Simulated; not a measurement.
# Single-point calculation of Li128O64

The run: single-point calculation of Li128O64 (Fm-3m, 192 atoms in the cell). Method and program: DFT, HSE06, PAW, plane waves.

The structure was built on a prototype by a generator. The run did not end well.

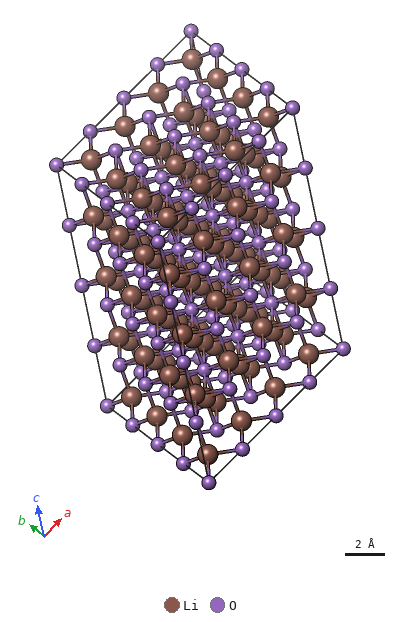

The structure as given in the input (ball-and-stick view of the cell of the calculation, seen slightly off an axis).

**Input file**
```yaml
crystal:
  lattice:
    - [0.000000, 9.159774, 9.159774]
    - [9.159774, 0.000000, 9.159774]
    - [9.159774, 9.159774, 0.000000]
  atoms:
    - { symbol: Li, position: [0.437500, 0.187500, 0.187500] }
    - { symbol: Li, position: [0.937500, 0.187500, 0.187500] }
    - { symbol: Li, position: [0.187500, 0.437500, 0.437500] }
    - { symbol: Li, position: [0.437500, 0.687500, 0.187500] }
    - { symbol: Li, position: [0.437500, 0.187500, 0.687500] }
    - { symbol: Li, position: [0.687500, 0.437500, 0.437500] }
    - { symbol: Li, position: [0.937500, 0.687500, 0.187500] }
    - { symbol: Li, position: [0.937500, 0.187500, 0.687500] }
    - { symbol: Li, position: [0.187500, 0.937500, 0.437500] }
    - { symbol: Li, position: [0.187500, 0.437500, 0.937500] }
    - { symbol: Li, position: [0.437500, 0.687500, 0.687500] }
    - { symbol: Li, position: [0.687500, 0.937500, 0.437500] }
    - { symbol: Li, position: [0.687500, 0.437500, 0.937500] }
    - { symbol: Li, position: [0.937500, 0.687500, 0.687500] }
    - { symbol: Li, position: [0.187500, 0.937500, 0.937500] }
    - { symbol: Li, position: [0.687500, 0.937500, 0.937500] }
    - { symbol: Li, position: [0.187500, 0.437500, 0.187500] }
    - { symbol: Li, position: [0.437500, 0.187500, 0.437500] }
    - { symbol: Li, position: [0.687500, 0.437500, 0.187500] }
    - { symbol: Li, position: [0.937500, 0.187500, 0.437500] }
    - { symbol: Li, position: [0.187500, 0.937500, 0.187500] }
    - { symbol: Li, position: [0.187500, 0.437500, 0.687500] }
    - { symbol: Li, position: [0.437500, 0.687500, 0.437500] }
    - { symbol: Li, position: [0.687500, 0.937500, 0.187500] }
    - { symbol: Li, position: [0.437500, 0.187500, 0.937500] }
    - { symbol: Li, position: [0.687500, 0.437500, 0.687500] }
    - { symbol: Li, position: [0.937500, 0.687500, 0.437500] }
    - { symbol: Li, position: [0.937500, 0.187500, 0.937500] }
    - { symbol: Li, position: [0.187500, 0.937500, 0.687500] }
    - { symbol: Li, position: [0.437500, 0.687500, 0.937500] }
    - { symbol: Li, position: [0.687500, 0.937500, 0.687500] }
    - { symbol: Li, position: [0.937500, 0.687500, 0.937500] }
    - { symbol: Li, position: [0.187500, 0.187500, 0.437500] }
    - { symbol: Li, position: [0.437500, 0.437500, 0.187500] }
    - { symbol: Li, position: [0.687500, 0.187500, 0.437500] }
    - { symbol: Li, position: [0.937500, 0.437500, 0.187500] }
    - { symbol: Li, position: [0.187500, 0.687500, 0.437500] }
    - { symbol: Li, position: [0.437500, 0.937500, 0.187500] }
    - { symbol: Li, position: [0.187500, 0.187500, 0.937500] }
    - { symbol: Li, position: [0.437500, 0.437500, 0.687500] }
    - { symbol: Li, position: [0.687500, 0.687500, 0.437500] }
    - { symbol: Li, position: [0.937500, 0.937500, 0.187500] }
    - { symbol: Li, position: [0.687500, 0.187500, 0.937500] }
    - { symbol: Li, position: [0.937500, 0.437500, 0.687500] }
    - { symbol: Li, position: [0.187500, 0.687500, 0.937500] }
    - { symbol: Li, position: [0.437500, 0.937500, 0.687500] }
    - { symbol: Li, position: [0.687500, 0.687500, 0.937500] }
    - { symbol: Li, position: [0.937500, 0.937500, 0.687500] }
    - { symbol: Li, position: [0.062500, 0.062500, 0.062500] }
    - { symbol: Li, position: [0.562500, 0.062500, 0.062500] }
    - { symbol: Li, position: [0.062500, 0.562500, 0.062500] }
    - { symbol: Li, position: [0.062500, 0.062500, 0.562500] }
    - { symbol: Li, position: [0.312500, 0.312500, 0.312500] }
    - { symbol: Li, position: [0.562500, 0.562500, 0.062500] }
    - { symbol: Li, position: [0.562500, 0.062500, 0.562500] }
    - { symbol: Li, position: [0.812500, 0.312500, 0.312500] }
    - { symbol: Li, position: [0.062500, 0.562500, 0.562500] }
    - { symbol: Li, position: [0.312500, 0.812500, 0.312500] }
    - { symbol: Li, position: [0.312500, 0.312500, 0.812500] }
    - { symbol: Li, position: [0.562500, 0.562500, 0.562500] }
    - { symbol: Li, position: [0.812500, 0.812500, 0.312500] }
    - { symbol: Li, position: [0.812500, 0.312500, 0.812500] }
    - { symbol: Li, position: [0.312500, 0.812500, 0.812500] }
    - { symbol: Li, position: [0.812500, 0.812500, 0.812500] }
    - { symbol: Li, position: [0.187500, 0.187500, 0.187500] }
    - { symbol: Li, position: [0.687500, 0.187500, 0.187500] }
    - { symbol: Li, position: [0.187500, 0.687500, 0.187500] }
    - { symbol: Li, position: [0.187500, 0.187500, 0.687500] }
    - { symbol: Li, position: [0.437500, 0.437500, 0.437500] }
    - { symbol: Li, position: [0.687500, 0.687500, 0.187500] }
    - { symbol: Li, position: [0.687500, 0.187500, 0.687500] }
    - { symbol: Li, position: [0.937500, 0.437500, 0.437500] }
    - { symbol: Li, position: [0.187500, 0.687500, 0.687500] }
    - { symbol: Li, position: [0.437500, 0.937500, 0.437500] }
    - { symbol: Li, position: [0.437500, 0.437500, 0.937500] }
    - { symbol: Li, position: [0.687500, 0.687500, 0.687500] }
    - { symbol: Li, position: [0.937500, 0.937500, 0.437500] }
    - { symbol: Li, position: [0.937500, 0.437500, 0.937500] }
    - { symbol: Li, position: [0.437500, 0.937500, 0.937500] }
    - { symbol: Li, position: [0.937500, 0.937500, 0.937500] }
    - { symbol: Li, position: [0.062500, 0.062500, 0.312500] }
    - { symbol: Li, position: [0.312500, 0.312500, 0.062500] }
    - { symbol: Li, position: [0.562500, 0.062500, 0.312500] }
    - { symbol: Li, position: [0.812500, 0.312500, 0.062500] }
    - { symbol: Li, position: [0.062500, 0.562500, 0.312500] }
    - { symbol: Li, position: [0.312500, 0.812500, 0.062500] }
    - { symbol: Li, position: [0.062500, 0.062500, 0.812500] }
    - { symbol: Li, position: [0.312500, 0.312500, 0.562500] }
    - { symbol: Li, position: [0.562500, 0.562500, 0.312500] }
    - { symbol: Li, position: [0.812500, 0.812500, 0.062500] }
    - { symbol: Li, position: [0.562500, 0.062500, 0.812500] }
    - { symbol: Li, position: [0.812500, 0.312500, 0.562500] }
    - { symbol: Li, position: [0.062500, 0.562500, 0.812500] }
    - { symbol: Li, position: [0.312500, 0.812500, 0.562500] }
    - { symbol: Li, position: [0.562500, 0.562500, 0.812500] }
    - { symbol: Li, position: [0.812500, 0.812500, 0.562500] }
    - { symbol: Li, position: [0.062500, 0.312500, 0.062500] }
    - { symbol: Li, position: [0.312500, 0.062500, 0.312500] }
    - { symbol: Li, position: [0.562500, 0.312500, 0.062500] }
    - { symbol: Li, position: [0.812500, 0.062500, 0.312500] }
    - { symbol: Li, position: [0.062500, 0.812500, 0.062500] }
    - { symbol: Li, position: [0.062500, 0.312500, 0.562500] }
    - { symbol: Li, position: [0.312500, 0.562500, 0.312500] }
    - { symbol: Li, position: [0.562500, 0.812500, 0.062500] }
    - { symbol: Li, position: [0.312500, 0.062500, 0.812500] }
    - { symbol: Li, position: [0.562500, 0.312500, 0.562500] }
    - { symbol: Li, position: [0.812500, 0.562500, 0.312500] }
    - { symbol: Li, position: [0.812500, 0.062500, 0.812500] }
    - { symbol: Li, position: [0.062500, 0.812500, 0.562500] }
    - { symbol: Li, position: [0.312500, 0.562500, 0.812500] }
    - { symbol: Li, position: [0.562500, 0.812500, 0.562500] }
    - { symbol: Li, position: [0.812500, 0.562500, 0.812500] }
    - { symbol: Li, position: [0.312500, 0.062500, 0.062500] }
    - { symbol: Li, position: [0.812500, 0.062500, 0.062500] }
    - { symbol: Li, position: [0.062500, 0.312500, 0.312500] }
    - { symbol: Li, position: [0.312500, 0.562500, 0.062500] }
    - { symbol: Li, position: [0.312500, 0.062500, 0.562500] }
    - { symbol: Li, position: [0.562500, 0.312500, 0.312500] }
    - { symbol: Li, position: [0.812500, 0.562500, 0.062500] }
    - { symbol: Li, position: [0.812500, 0.062500, 0.562500] }
    - { symbol: Li, position: [0.062500, 0.812500, 0.312500] }
    - { symbol: Li, position: [0.062500, 0.312500, 0.812500] }
    - { symbol: Li, position: [0.312500, 0.562500, 0.562500] }
    - { symbol: Li, position: [0.562500, 0.812500, 0.312500] }
    - { symbol: Li, position: [0.562500, 0.312500, 0.812500] }
    - { symbol: Li, position: [0.812500, 0.562500, 0.562500] }
    - { symbol: Li, position: [0.062500, 0.812500, 0.812500] }
    - { symbol: Li, position: [0.562500, 0.812500, 0.812500] }
    - { symbol: O, position: [0.000000, 0.000000, 0.000000] }
    - { symbol: O, position: [0.500000, 0.000000, 0.000000] }
    - { symbol: O, position: [0.000000, 0.500000, 0.000000] }
    - { symbol: O, position: [0.000000, 0.000000, 0.500000] }
    - { symbol: O, position: [0.250000, 0.250000, 0.250000] }
    - { symbol: O, position: [0.500000, 0.500000, 0.000000] }
    - { symbol: O, position: [0.500000, 0.000000, 0.500000] }
    - { symbol: O, position: [0.750000, 0.250000, 0.250000] }
    - { symbol: O, position: [0.000000, 0.500000, 0.500000] }
    - { symbol: O, position: [0.250000, 0.750000, 0.250000] }
    - { symbol: O, position: [0.250000, 0.250000, 0.750000] }
    - { symbol: O, position: [0.500000, 0.500000, 0.500000] }
    - { symbol: O, position: [0.750000, 0.750000, 0.250000] }
    - { symbol: O, position: [0.750000, 0.250000, 0.750000] }
    - { symbol: O, position: [0.250000, 0.750000, 0.750000] }
    - { symbol: O, position: [0.750000, 0.750000, 0.750000] }
    - { symbol: O, position: [0.000000, 0.000000, 0.250000] }
    - { symbol: O, position: [0.250000, 0.250000, 0.000000] }
    - { symbol: O, position: [0.500000, 0.000000, 0.250000] }
    - { symbol: O, position: [0.750000, 0.250000, 0.000000] }
    - { symbol: O, position: [0.000000, 0.500000, 0.250000] }
    - { symbol: O, position: [0.250000, 0.750000, 0.000000] }
    - { symbol: O, position: [0.000000, 0.000000, 0.750000] }
    - { symbol: O, position: [0.250000, 0.250000, 0.500000] }
    - { symbol: O, position: [0.500000, 0.500000, 0.250000] }
    - { symbol: O, position: [0.750000, 0.750000, 0.000000] }
    - { symbol: O, position: [0.500000, 0.000000, 0.750000] }
    - { symbol: O, position: [0.750000, 0.250000, 0.500000] }
    - { symbol: O, position: [0.000000, 0.500000, 0.750000] }
    - { symbol: O, position: [0.250000, 0.750000, 0.500000] }
    - { symbol: O, position: [0.500000, 0.500000, 0.750000] }
    - { symbol: O, position: [0.750000, 0.750000, 0.500000] }
    - { symbol: O, position: [0.000000, 0.250000, 0.000000] }
    - { symbol: O, position: [0.250000, 0.000000, 0.250000] }
    - { symbol: O, position: [0.500000, 0.250000, 0.000000] }
    - { symbol: O, position: [0.750000, 0.000000, 0.250000] }
    - { symbol: O, position: [0.000000, 0.750000, 0.000000] }
    - { symbol: O, position: [0.000000, 0.250000, 0.500000] }
    - { symbol: O, position: [0.250000, 0.500000, 0.250000] }
    - { symbol: O, position: [0.500000, 0.750000, 0.000000] }
    - { symbol: O, position: [0.250000, 0.000000, 0.750000] }
    - { symbol: O, position: [0.500000, 0.250000, 0.500000] }
    - { symbol: O, position: [0.750000, 0.500000, 0.250000] }
    - { symbol: O, position: [0.750000, 0.000000, 0.750000] }
    - { symbol: O, position: [0.000000, 0.750000, 0.500000] }
    - { symbol: O, position: [0.250000, 0.500000, 0.750000] }
    - { symbol: O, position: [0.500000, 0.750000, 0.500000] }
    - { symbol: O, position: [0.750000, 0.500000, 0.750000] }
    - { symbol: O, position: [0.250000, 0.000000, 0.000000] }
    - { symbol: O, position: [0.750000, 0.000000, 0.000000] }
    - { symbol: O, position: [0.000000, 0.250000, 0.250000] }
    - { symbol: O, position: [0.250000, 0.500000, 0.000000] }
    - { symbol: O, position: [0.250000, 0.000000, 0.500000] }
    - { symbol: O, position: [0.500000, 0.250000, 0.250000] }
    - { symbol: O, position: [0.750000, 0.500000, 0.000000] }
    - { symbol: O, position: [0.750000, 0.000000, 0.500000] }
    - { symbol: O, position: [0.000000, 0.750000, 0.250000] }
    - { symbol: O, position: [0.000000, 0.250000, 0.750000] }
    - { symbol: O, position: [0.250000, 0.500000, 0.500000] }
    - { symbol: O, position: [0.500000, 0.750000, 0.250000] }
    - { symbol: O, position: [0.500000, 0.250000, 0.750000] }
    - { symbol: O, position: [0.750000, 0.500000, 0.500000] }
    - { symbol: O, position: [0.000000, 0.750000, 0.750000] }
    - { symbol: O, position: [0.500000, 0.750000, 0.750000] }
kpoints:
  mp_grid: { grid: [1, 1, 1] }
hamiltonian:
  xc: hse06
scf:
  occupations: { method: fermi_dirac, width: 0.01 }
output:
  forces: true
  eigenvalues: true
  populations: true
  eigenstates: { kpoints: [[0, 0, 0]], e_range: [-6.0, 6.0], localisation: true }
```

Command:
```bash
dft run in.yaml --threads 7 --pin off --max-ram 13300MiB --runs-dir r --events-out ev --progress --plain
```

**Log**
```
Pseudopotentials: kind: paw
Functional definition: HSE06
  parameter a = 0.25
  parameter omega = 0.11/bohr
  exchange = pbe_x - a*pbe_x_sr(omega) + a*exact_x_sr(omega)
  correlation = pbe_c
Error: memory limit exceeded: the `nscf pass` phase of `eigenstates` needs 14.28 GiB against the run's memory maximum of 12.99 GiB; largest carriers: fock fold scratch 6.01 GiB, exchange sum transients 3.30 GiB, eigensolver slots 1.53 GiB, projector tables 1.18 GiB, unmodelled-tail allowance 0.44 GiB; wavefunction blocks cannot be spilled: a non-self-consistent pass keeps every wavefunction block
with nothing else changed it takes a maximum of at least 14.29 GiB, with nothing to spare, and 15.72 GiB leaves up to a tenth: --max-ram 15.72GiB where that set the maximum, else more of the term that did, and with no share typed, where 15.72 GiB is over 0.88 of the host's memory or its container's limit, a share of 0.88 or more that holds the maximum too (--max-ram-frac F), where one does; The bu
`eigenstates` follows the SCF: where the deck gives it k-points, a mesh or a band count of its own, those are what to reduce (not on a resume, whose deck is fixed)
```

**What the run reported**

- outcome: ended with an error
- space group (tolerance 0.01 Å): Fm-3m (225)
- hardware: 7 threads of Arm Neoverse-V2, 14 GiB of memory available, shared host
- wall time: 7.1 s (CPU time 7.9 s)

**What went wrong**

The run ended with an error: “memory limit exceeded: the `nscf pass` phase of `eigenstates` needs 14.28 GiB against the run's memory maximum of 12.99 GiB; largest carriers: fock fold scratch 6.01 GiB, exchange sum transients 3.30 GiB, eigensolver slots 1.53 GiB, projector tables 1.18 GiB, unmodelled-tail allowance 0.44 GiB …”
